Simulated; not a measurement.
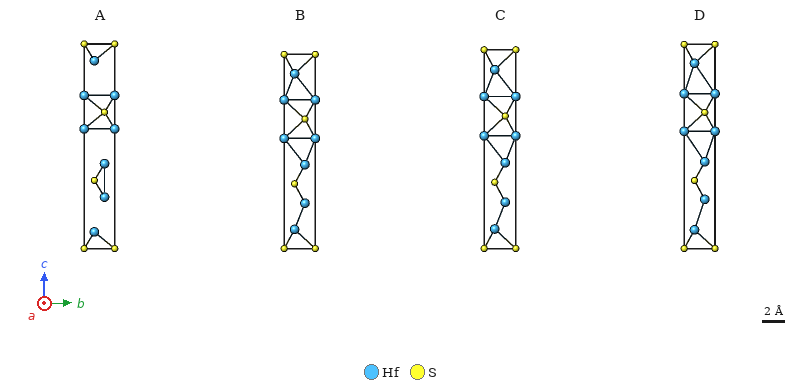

4 geometries from one relaxation of solid Hf2S (built on the 3R molybdenite_160 type) (coarse preliminary run), in shuffled order. A ball-and-stick model of the conventional cell (3 times the calculation's cell), seen along the a axis. Lengths and directions refer to the drawn axes.

Case: 3R molybdenite type (R3m, No. 160).

Computed with DFT PBE, scalar-relativistic, plane waves, PAW. (plane-wave cutoff 420 eV; k-point mesh 6 × 6 × 6; occupations gaussian; smearing width 0.1 eV; no spin polarisation; cell and atoms relaxed; force threshold 0.04 eV/Å; at most 70 steps)

Q: Order the frames from highest to lowest energy.

A: A, D, B, C. They are steps 0, 1, 2, 7, at +507 meV per atom, +93.0 meV per atom, +25.2 meV per atom relative to the last. Over 6 accepted moves (7 points after the start) the energy falls by 507 meV per atom. The largest force component goes from 4.9 to 0.003 eV/Å. Pressure: 20.27 GPa at the start and −0.02 GPa at the end. The SCF was repeated once at an unchanged geometry on a basis and grid sized afresh for the cell, which shifted the energy by 0.2 meV per atom at most. The atom that moves furthest relative to the cell is a Hf atom (0.32 Å along −c). Largest moves by element: Hf 0.32 Å, S 0.01 Å. The drawn cell changes as follows: a = b 3.218 → 3.334 Å (+3.6 %), c 18.691 → 18.149 Å (−2.9 %); the volume changes by +4.2 %. Some distances before and after: Hf–Hf 3.678 → 3.120 Å, Hf–Hf 3.056 → 3.595 Å, Hf–S 2.406 → 2.644 Å, Hf–S 2.405 → 2.624 Å. Bond angles that change, for instance: Hf–S–Hf 78.9° → 86.1°, Hf–S–Hf 84.0° → 78.2°, Hf–S–Hf 84.0° → 78.9°. The space group stays R3m (No. 160).

Timing: the PBE cell relaxation behind this (3 atoms in its input) took 46 s on one thread of Intel Xeon Platinum 8488C (Sapphire Rapids), with a peak memory of 0.38 GiB. Command: `dft run input.yaml --threads 1 --pin off --max-ram 2560MiB --backend cpu --events-out ev --progress --plain --runs-dir out`. The host was shared with other jobs. The program was a development build.
